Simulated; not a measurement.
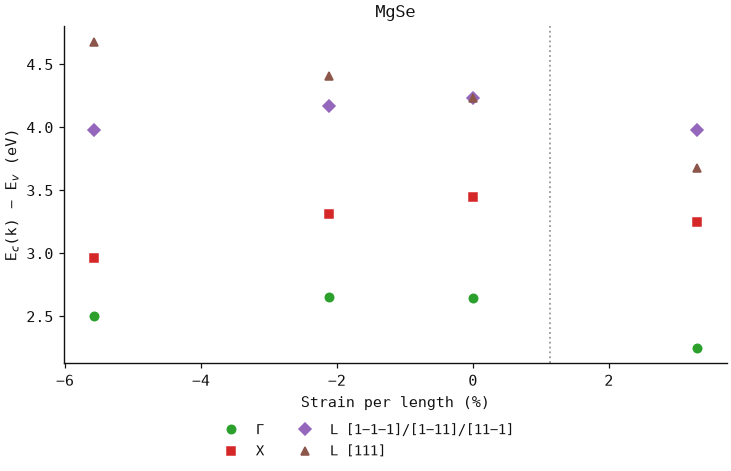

Lowest conduction level at each named k point, counted from the valence-band top at Γ. One run is left out (dotted line).

System: zincblende MgSe, space group F-43m, 2 atoms in the primitive cell, relaxed with r2SCAN; unstrained, cubic a = 5.947 Å. The cell is strained biaxially in the (111) plane; the length along [111] and the atoms are relaxed again with r2SCAN. Points keep the names of the unstrained cell; those that the strain makes unlike carry their directions on the cubic axes x, y, z. Method: PBE, built-in PAW set, no spin polarisation, no spin-orbit coupling, 8×8×8 k mesh, 420 eV cutoff.

| strain | Γ (eV) | X (eV) | L [1−1−1]/[1−11]/[11−1] (eV) | L [111] (eV) |
| --- | --- | --- | --- | --- |
| −5.57 % | 2.51 | 2.96 | 3.98 | 4.68 |
| −2.11 % | 2.65 | 3.31 | 4.17 | 4.41 |
| 0 % | 2.65 | 3.45 | 4.24 | 4.24 |
| +3.29 % | 2.25 | 3.25 | 3.98 | 3.68 |

Q: Fill in the row for +1.13 %.

A: Fits through the other points give 2.53 eV at Γ, 3.39 eV at X, 4.16 eV at L [1−1−1]/[1−11]/[11−1] and 4.04 eV at L [111] (parabolas). The run itself gives 2.51, 3.38, 4.14 and 4.03 eV, within 0.02 eV of the estimates.

Q: How does the strain split the L points of the conduction band?

A: Unstrained, the L points are equivalent. At −5.57 % the lowest conduction level is 3.98 eV at L [1−1−1]/[1−11]/[11−1] and 4.68 eV at L [111] above the valence top, a splitting of 0.70 eV, or 126 meV for each 1 % of strain on average.

The strain splits the threefold valence top at Γ, and levels count from its highest part. Spin-orbit coupling is left out, which matters for Se. LDA, GGA and most meta-GGA functionals understate gaps. The usual form of MgSe is rocksalt.

Run times: 5 timed runs behind this (PBE single point; inputs of 2 atoms) took 1.2 to 2.7 s of wall time each (median 1.8 s), on 4 threads of Arm Neoverse V1 or Intel Xeon Platinum 8375C (Ice Lake), where recorded. Launch command of the longest: `dft run input.yaml --threads 4 --pin off --max-ram 3686MiB --backend cpu --events-out ev --progress --plain --runs-dir out`. Some hosts were shared, so the times are rough. The program was a development build.
